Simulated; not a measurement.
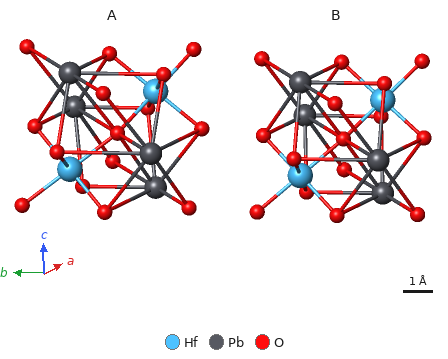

Two geometries of solid HfPbO3 (built on the rhombohedral perovskite type) (coarse preliminary run), drawn at one scale. One is the start of a relaxation, the other its converged end. Style: ball-and-stick. Shown: the atoms within 4.2 Å of the atom that moves most (axes of the conventional cell (3 times the calculation's cell)), from a free direction. Lengths and directions refer to the drawn axes.

All numbers below come from an electronic-structure code, DFT PBEsol, scalar-relativistic, plane waves, PAW. (plane-wave cutoff 420 eV; k-point mesh 6 × 6 × 6; occupations gaussian; smearing width 0.1 eV; no spin polarisation; cell and atoms relaxed; force threshold 0.04 eV/Å; at most 70 steps)

Which one is relaxed?

Answer. Structure A is the relaxed one. Case: rhombohedral perovskite type (R-3c, No. 167). The largest moves relative to the cell, 0.22 Å, are those of O atoms. Pb and Hf stay in place. Cell: a = b 5.588 → 5.813 Å (+4.0 %), c 13.657 → 14.106 Å (+3.3 %). Volume +11.8 %. Near-neighbour distances that change, for instance: O–Pb 2.934 → 3.268 Å, O–Pb 2.793 → 2.911 Å, O–Pb 2.654 → 2.545 Å, Hf–O 1.979 → 2.080 Å. Among the angles between lasting bonds that change: Hf–O–Hf 171.9° → 160.0°, Hf–O–Pb 94.0° → 100.0°. The space group stays R-3c (No. 167). Over 5 accepted moves (7 points after the start) the energy falls by 1.537 eV per cell of the calculation. Largest force component: 0.37 eV/Å at the start, 0.00032 eV/Å at the end. The pressure goes from 28.69 to 0.11 GPa. The SCF was repeated twice at an unchanged geometry on a basis and grid sized afresh for the cell, which shifted the energy by 95.3 meV per cell of the calculation at most.

The PBEsol cell relaxation behind this (10 atoms in its input) took 70 s on one thread of Intel Xeon 6975P-C (Granite Rapids), with a peak memory of 0.63 GiB. Command: `dft run input.yaml --threads 1 --pin off --max-ram 2560MiB --backend cpu --events-out ev --progress --plain --runs-dir out`. The host was shared, and the program was a development build.
